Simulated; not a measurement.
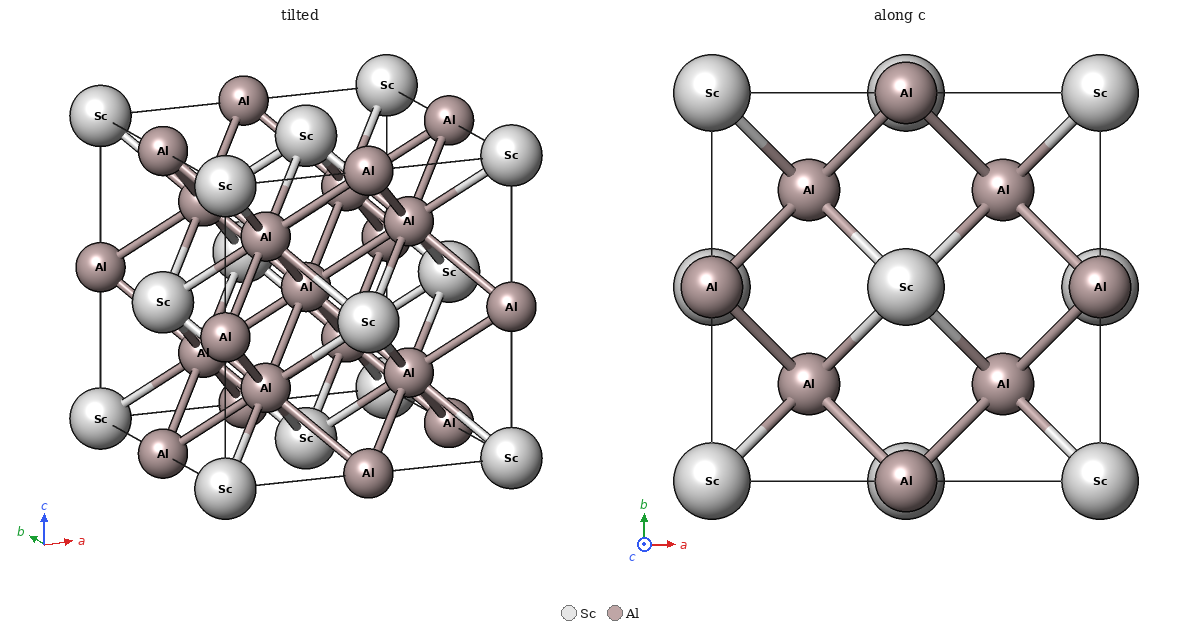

A ball-and-stick rendering, viewed slightly off an axis and along the c axis. Atoms at the boundary of the conventional unit cell (the box) are drawn once for each face, edge or corner they touch. Cell: a = 6.60 Å, b = 6.60 Å, c = 6.60 Å, α = 90.00°, β = 90.00°, γ = 90.00°.

Its origin is a random cell made by a generator, so it need not be a real form of the compound. Earlier steps of the study may have refined or changed the cell and positions. A calculation with the program used it as input.

### Describe the crystal.

Its composition is ScAl₃. The atoms follow space group Fm-3m (No. 225); the Bravais lattice is face-centred cubic. The structure type is D0₃ (BiF₃ or Fe₃Al type). Content of the cell: 4 Sc, 12 Al (Z = 4). Each Sc has eight Al in a cubic arrangement at about 2.9 Å. Al takes two kinds of site: 4b with eight Al in a cubic arrangement at about 2.9 Å; 8c with four Sc and four Al in a cubic arrangement (about 2.9 Å to Sc, 2.9 Å to Al). The bonds build a three-dimensional framework.

The calculation used an electronic-structure code, DFT PBE, scalar-relativistic, plane waves, PAW, with plane waves to 420 eV, k-points about 0.14 Å⁻¹ apart, Gaussian smearing of 0.1 eV, no spin polarisation.

### How large a gap does the method give, if there is one?

No gap: in this calculation bands cross the Fermi level.

### Predict the Bader charges.

Sc +1.12 e; Al -0.57 to +0.03 e.

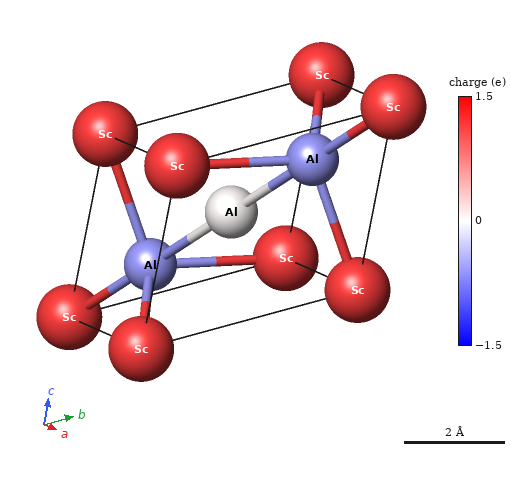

The atoms coloured by those charges. The run's cell of 4 atoms is drawn, so axes and origin can differ from the first picture.

### Is the structure relaxed at this level of theory?

Yes. All forces vanish to within 0.01 eV/Å. The pressure is 0.0 GPa, close to zero.

Time and hardware: the PBE single point behind this (4 atoms in its input) needed 97 s of wall time on one thread of Intel Xeon at 2.5 GHz (Skylake/Cascade Lake), with a peak memory of 0.41 GiB. Launch command: `dft run input.yaml --threads 1 --pin off --max-ram 2560MiB --backend cpu --events-out ev --progress --plain --runs-dir out`. The host was shared, so the time is rough. The program was a development build.
